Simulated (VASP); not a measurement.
# Single-point calculation of MgS (part 1 of 2)

MgS (2 atoms in the cell), computed with DFT, LDA, plane waves, PAW (VASP 6.6.1).

The structure was built on a prototype by a generator. It belongs to a series of runs on one base structure; here: strained and displaced.

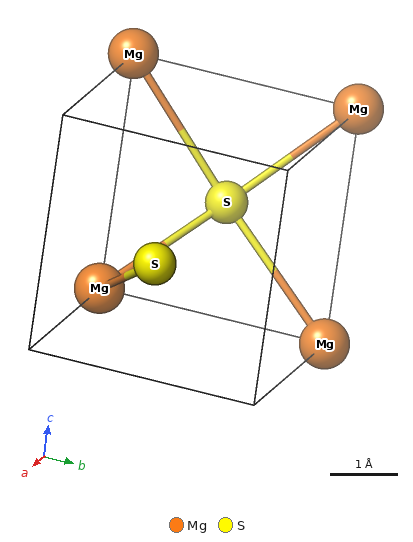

**Figure 1.** The structure (ball-and-stick view of the reduced cell, seen slightly off an axis). Near neighbours in the crystal (not all of them lie inside the picture): Mg has 6 S at 2.31 to 2.90 Å; S has 6 Mg at 2.31 to 2.90 Å.

### Key numbers

| quantity | value |
| --- | --- |
| outcome | converged |
| space group (tolerance 0.01 Å) | P1 (1) |
| electrons treated | 8 |
| free energy | −9.4120 eV |
| Fermi energy | 4.507 eV |
| band gap | 2.32 eV |
| pressure | 2.61 GPa |
| largest force (length of the vector) | 1.149 eV/Å |
| hardware | 1 CPU thread, shared host |
| wall time | 76 s |
| peak memory | 0.22 GiB |

### INCAR
```
ENCUT = 520.000000
SIGMA = 0.020000
EDIFF = 1.00e-07
GGA = CA
PREC = Accurate
IBRION = -1
ISIF = 2
ISMEAR = -1
NBANDS = 11
NELM = 120
NSW = 0
LASPH = .TRUE.
LCHARG = .TRUE.
LELF = .TRUE.
LWAVE = .FALSE.
LREAL = .FALSE.
```

### KPOINTS
```
KPOINTS created by Atomic Simulation Environment
0
Gamma
8 8 8
0 0 0
```

### POSCAR
```
Mg S
 1.0000000000000000
    -0.0832000000000000    2.4948000000000001    2.6191000000000000
     2.5882999999999998   -0.0673000000000000    2.6031000000000000
     2.5308999999999999    2.4215000000000000   -0.0099000000000000
 Mg  S
   1   1
Cartesian
  0.1109668800000000  2.5811595599999997  2.5973048200000002
  2.4140431099999997  2.4664227100000002  2.6281610199999998
```

Command:
```bash
mpirun -np 1 vasp_std
```

### OSZICAR
```
N       E                     dE             d eps       ncg     rms          rms(c)
DAV:   1     0.208944552073E+02    0.20894E+02   -0.35726E+03  5872   0.593E+02
DAV:   2    -0.846759935767E+01   -0.29362E+02   -0.27846E+02  7229   0.101E+02
DAV:   3    -0.987738478096E+01   -0.14098E+01   -0.14073E+01  7130   0.232E+01
DAV:   4    -0.988568204802E+01   -0.82973E-02   -0.82965E-02  6884   0.211E+00
DAV:   5    -0.988574485438E+01   -0.62806E-04   -0.62806E-04  7119   0.182E-01    0.472E+00
DAV:   6    -0.947245803996E+01    0.41329E+00   -0.88185E-01  6590   0.367E+00    0.361E+00
DAV:   7    -0.941741108420E+01    0.55047E-01   -0.22147E-01  6982   0.196E+00    0.227E+00
DAV:   8    -0.941245422679E+01    0.49569E-02   -0.13179E-02  6344   0.630E-01    0.899E-01
DAV:   9    -0.941199515905E+01    0.45907E-03   -0.11242E-03  6716   0.170E-01    0.258E-01
DAV:  10    -0.941198241452E+01    0.12745E-04   -0.70243E-05  6893   0.421E-02    0.374E-02
DAV:  11    -0.941198188531E+01    0.52921E-06   -0.39969E-06  7007   0.110E-02    0.600E-03
DAV:  12    -0.941198181806E+01    0.67248E-07   -0.33184E-07  6442   0.319E-03
   1 F= -.94119818E+01 E0= -.94119818E+01  d E =-.399482E-11
```

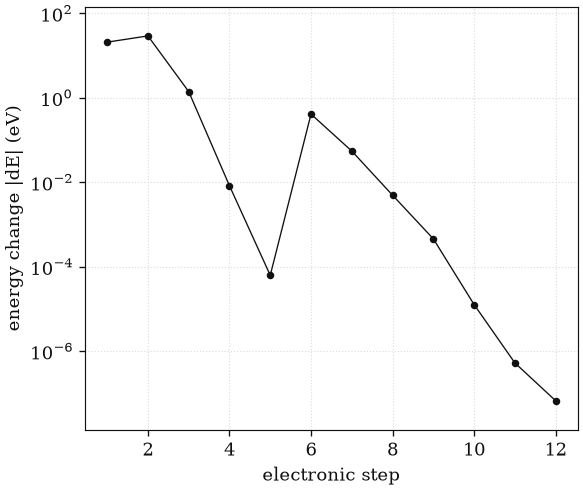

**Figure 2.** Convergence of the self-consistent field: energy change |dE| against the electronic step. It takes 12 electronic steps. The density is held fixed in the first few steps, and dE rises again when its update begins.

### Parts of OUTCAR
```
k-points           NKPTS =    260   k-points in BZ     NKDIM =    260   number of bands    NBANDS=     11

   NELECT =       8.0000    total number of electrons

   dimension x,y,z NGX =    28 NGY =   28 NGZ =   28
   dimension x,y,z NGXF=    56 NGYF=   56 NGZF=   56

  energy-cutoff  :      520.00
  volume of cell :       33.89
      direct lattice vectors                 reciprocal lattice vectors
    -0.083200000  2.494800000  2.619100000    -0.185998250  0.195178130  0.189986846
     2.588300000 -0.067300000  2.603100000     0.187890145 -0.195592653  0.192278649
     2.530900000  2.421500000 -0.009900000     0.196850481  0.206444855 -0.190393900

 k-points in reciprocal lattice and weights: KPOINTS created by Atomic Simulation Env
   0.00000000  0.00000000  0.00000000       0.002
   0.12500000  0.00000000 -0.00000000       0.004
   0.25000000  0.00000000 -0.00000000       0.004
   0.37500000  0.00000000 -0.00000000       0.004
   0.50000000  0.00000000 -0.00000000       0.002
   0.00000000  0.12500000  0.00000000       0.004
   0.12500000  0.12500000  0.00000000       0.004
   0.25000000  0.12500000 -0.00000000       0.004
   0.37500000  0.12500000 -0.00000000       0.004
   0.50000000  0.12500000 -0.00000000       0.004
  -0.37500000  0.12500000  0.00000000       0.004
  -0.25000000  0.12500000  0.00000000       0.004
  -0.12500000  0.12500000  0.00000000       0.004
   0.00000000  0.25000000  0.00000000       0.004
   0.12500000  0.25000000  0.00000000       0.004
   0.25000000  0.25000000  0.00000000       0.004
   0.37500000  0.25000000 -0.00000000       0.004
   0.50000000  0.25000000 -0.00000000       0.004
  -0.37500000  0.25000000  0.00000000       0.004
  -0.25000000  0.25000000  0.00000000       0.004
  -0.12500000  0.25000000  0.00000000       0.004
   0.00000000  0.37500000  0.00000000       0.004
   0.12500000  0.37500000  0.00000000       0.004
   0.25000000  0.37500000  0.00000000       0.004
   0.37500000  0.37500000  0.00000000       0.004
   0.50000000  0.37500000 -0.00000000       0.004
  -0.37500000  0.37500000  0.00000000       0.004
  -0.25000000  0.37500000  0.00000000       0.004
  -0.12500000  0.37500000  0.00000000       0.004
   0.00000000  0.50000000  0.00000000       0.002
   0.12500000  0.50000000  0.00000000       0.004
   0.25000000  0.50000000  0.00000000       0.004
   0.37500000  0.50000000 -0.00000000       0.004
   0.50000000  0.50000000  0.00000000       0.002
  -0.00000000 -0.00000000  0.12500000       0.004
   0.12500000  0.00000000  0.12500000       0.004
   0.25000000  0.00000000  0.12500000       0.004
   0.37500000  0.00000000  0.12500000       0.004
   0.50000000  0.00000000  0.12500000       0.004
  -0.37500000 -0.00000000  0.12500000       0.004
  -0.25000000 -0.00000000  0.12500000       0.004
  -0.12500000 -0.00000000  0.12500000       0.004
  -0.00000000  0.12500000  0.12500000       0.004
   0.12500000  0.12500000  0.12500000       0.004
   0.25000000  0.12500000  0.12500000       0.004
   0.37500000  0.12500000  0.12500000       0.004
   0.50000000  0.12500000  0.12500000       0.004
  -0.37500000  0.12500000  0.12500000       0.004
  -0.25000000  0.12500000  0.12500000       0.004
  -0.12500000  0.12500000  0.12500000       0.004
   0.00000000  0.25000000  0.12500000       0.004
   0.12500000  0.25000000  0.12500000       0.004
   0.25000000  0.25000000  0.12500000       0.004
   0.37500000  0.25000000  0.12500000       0.004
   0.50000000  0.25000000  0.12500000       0.004
  -0.37500000  0.25000000  0.12500000       0.004
  -0.25000000  0.25000000  0.12500000       0.004
  -0.12500000  0.25000000  0.12500000       0.004
   0.00000000  0.37500000  0.12500000       0.004
   0.12500000  0.37500000  0.12500000       0.004
   0.25000000  0.37500000  0.12500000       0.004
   0.37500000  0.37500000  0.12500000       0.004
   0.50000000  0.37500000  0.12500000       0.004
  -0.37500000  0.37500000  0.12500000       0.004
  -0.25000000  0.37500000  0.12500000       0.004
  -0.12500000  0.37500000  0.12500000       0.004
   0.00000000  0.50000000  0.12500000       0.004
   0.12500000  0.50000000  0.12500000       0.004
   0.25000000  0.50000000  0.12500000       0.004
   0.37500000  0.50000000  0.12500000       0.004
   0.50000000  0.50000000  0.12500000       0.004
  -0.37500000  0.50000000  0.12500000       0.004
  -0.25000000  0.50000000  0.12500000       0.004
  -0.12500000  0.50000000  0.12500000       0.004
  -0.00000000 -0.37500000  0.12500000       0.004
   0.12500000 -0.37500000  0.12500000       0.004
   0.25000000 -0.37500000  0.12500000       0.004
   0.37500000 -0.37500000  0.12500000       0.004
   0.50000000 -0.37500000  0.12500000       0.004
  -0.37500000 -0.37500000  0.12500000       0.004
  -0.25000000 -0.37500000  0.12500000       0.004
  -0.12500000 -0.37500000  0.12500000       0.004
  -0.00000000 -0.25000000  0.12500000       0.004
   0.12500000 -0.25000000  0.12500000       0.004
   0.25000000 -0.25000000  0.12500000       0.004
   0.37500000 -0.25000000  0.12500000       0.004
   0.50000000 -0.25000000  0.12500000       0.004
  -0.37500000 -0.25000000  0.12500000       0.004
  -0.25000000 -0.25000000  0.12500000       0.004
  -0.12500000 -0.25000000  0.12500000       0.004
  -0.00000000 -0.12500000  0.12500000       0.004
   0.12500000 -0.12500000  0.12500000       0.004
   0.25000000 -0.12500000  0.12500000       0.004
   0.37500000 -0.12500000  0.12500000       0.004
   0.50000000 -0.12500000  0.12500000       0.004
  -0.37500000 -0.12500000  0.12500000       0.004
  -0.25000000 -0.12500000  0.12500000       0.004
  -0.12500000 -0.12500000  0.12500000       0.004
  -0.00000000 -0.00000000  0.25000000       0.004
   0.12500000 -0.00000000  0.25000000       0.004
   0.25000000  0.00000000  0.25000000       0.004
   0.37500000  0.00000000  0.25000000       0.004
   0.50000000  0.00000000  0.25000000       0.004
  -0.37500000 -0.00000000  0.25000000       0.004
  -0.25000000 -0.00000000  0.25000000       0.004
  -0.12500000 -0.00000000  0.25000000       0.004
  -0.00000000  0.12500000  0.25000000       0.004
   0.12500000  0.12500000  0.25000000       0.004
   0.25000000  0.12500000  0.25000000       0.004
   0.37500000  0.12500000  0.25000000       0.004
   0.50000000  0.12500000  0.25000000       0.004
  -0.37500000  0.12500000  0.25000000       0.004
  -0.25000000  0.12500000  0.25000000       0.004
  -0.12500000  0.12500000  0.25000000       0.004
  -0.00000000  0.25000000  0.25000000       0.004
   0.12500000  0.25000000  0.25000000       0.004
   0.25000000  0.25000000  0.25000000       0.004
   0.37500000  0.25000000  0.25000000       0.004
   0.50000000  0.25000000  0.25000000       0.004
  -0.37500000  0.25000000  0.25000000       0.004
  -0.25000000  0.25000000  0.25000000       0.004
  -0.12500000  0.25000000  0.25000000       0.004
  -0.00000000  0.37500000  0.25000000       0.004
   0.12500000  0.37500000  0.25000000       0.004
   0.25000000  0.37500000  0.25000000       0.004
   0.37500000  0.37500000  0.25000000       0.004
   0.50000000  0.37500000  0.25000000       0.004
  -0.37500000  0.37500000  0.25000000       0.004
  -0.25000000  0.37500000  0.25000000       0.004
  -0.12500000  0.37500000  0.25000000       0.004
   0.00000000  0.50000000  0.25000000       0.004
   0.12500000  0.50000000  0.25000000       0.004
   0.25000000  0.50000000  0.25000000       0.004
   0.37500000  0.50000000  0.25000000       0.004
   0.50000000  0.50000000  0.25000000       0.004
  -0.37500000  0.50000000  0.25000000       0.004
  -0.25000000  0.50000000  0.25000000       0.004
  -0.12500000  0.50000000  0.25000000       0.004
  -0.00000000 -0.37500000  0.25000000       0.004
   0.12500000 -0.37500000  0.25000000       0.004
   0.25000000 -0.37500000  0.25000000       0.004
   0.37500000 -0.37500000  0.25000000       0.004
   0.50000000 -0.37500000  0.25000000       0.004
  -0.37500000 -0.37500000  0.25000000       0.004
  -0.25000000 -0.37500000  0.25000000       0.004
  -0.12500000 -0.37500000  0.25000000       0.004
  -0.00000000 -0.25000000  0.25000000       0.004
   0.12500000 -0.25000000  0.25000000       0.004
   0.25000000 -0.25000000  0.25000000       0.004
   0.37500000 -0.25000000  0.25000000       0.004
   0.50000000 -0.25000000  0.25000000       0.004
  -0.37500000 -0.25000000  0.25000000       0.004
  -0.25000000 -0.25000000  0.25000000       0.004
  -0.12500000 -0.25000000  0.25000000       0.004
  -0.00000000 -0.12500000  0.25000000       0.004
   0.12500000 -0.12500000  0.25000000       0.004
   0.25000000 -0.12500000  0.25000000       0.004
   0.37500000 -0.12500000  0.25000000       0.004
   0.50000000 -0.12500000  0.25000000       0.004
  -0.37500000 -0.12500000  0.25000000       0.004
  -0.25000000 -0.12500000  0.25000000       0.004
  -0.12500000 -0.12500000  0.25000000       0.004
  -0.00000000 -0.00000000  0.37500000       0.004
   0.12500000 -0.00000000  0.37500000       0.004
   0.25000000 -0.00000000  0.37500000       0.004
   0.37500000  0.00000000  0.37500000       0.004
   0.50000000  0.00000000  0.37500000       0.004
  -0.37500000 -0.00000000  0.37500000       0.004
```

Hardware used: one MPI rank of Intel Xeon Platinum 8488C. The machine was shared with other jobs.
